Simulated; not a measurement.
Input of the run:

```
crystal:
  lattice:
    - [0.0, 3.064661, 3.064661]
    - [3.064661, 0.0, 3.064661]
    - [3.064661, 3.064661, 0.0]
  atoms:
    - { symbol: H, position: [0.25, 0.25, 0.25] }
    - { symbol: H, position: [0.75, 0.75, 0.75] }
    - { symbol: Se, position: [0.0, 0.0, 0.0] }
  symmetry: { tolerance: 0.0003 }
kpoints:
  mp_grid: { grid: [7, 7, 7], shift: [0, 0, 0] }
  band_path:
    path:
      - [0.0, 0.0, 0.0]
      - [0.5, 0.0, 0.5]
      - [0.625, 0.25, 0.625]
      - [0.375, 0.375, 0.75]
      - [0.0, 0.0, 0.0]
      - [0.5, 0.5, 0.5]
      - [0.5, 0.25, 0.75]
      - [0.5, 0.0, 0.5]
    npoints: 8
magnetization:
  spin_polarized: false
scf:
  occupations: { method: gaussian, width: 0.0105 }
  lower_state_search: "off"
  max_iter: 200
hamiltonian:
  pseudopotentials: { kind: paw }
  xc: pbe
basis:
  ecutwfc: 420
  fft_grid_basis: typed
output:
  forces: true
  stress: true
  eigenvalues: true
  bader: true
  populations: true
  elf: true
  write_potential: true
  volumetric_format: npy
  dos:
    e_range: [-12, 8]
    de: 0.05
    projected: { site_lists: { H: [H], Se: [Se] } }
checkpoint:
  read: saved_state
```

What will the band structure look like? The path is Γ–X–U–K–Γ–L–W–X.

A metal: bands cross the Fermi level along this path. The last band that the electron count would fill rises to 0.08 eV above the Fermi level at Γ, leaving holes there, and the next band dips to 0.58 eV below it at X, holding electrons: an overlap of 0.67 eV. Bands cross the Fermi level on Γ–X, X–U, K–Γ, Γ–L, L–W and W–X, and not on U–K. At X the nearest levels lie 0.58 eV below and 3.70 eV above the Fermi level.

The structure was built from a prototype or by substitution, so it need not be a known phase. The cell is at −13 GPa in this functional.

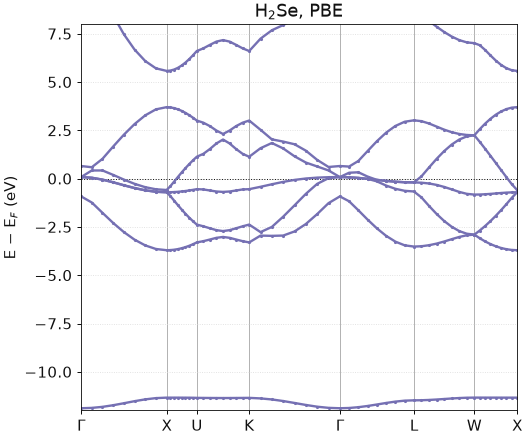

Band structure. Energies are counted from the Fermi level. The path runs straight from each named point to the next.

Figure made from data computed with an electronic-structure code.

Run time: the run behind this (3 atoms in its input) took 13 s of wall time on one thread (processor not recorded). The program was a development build.
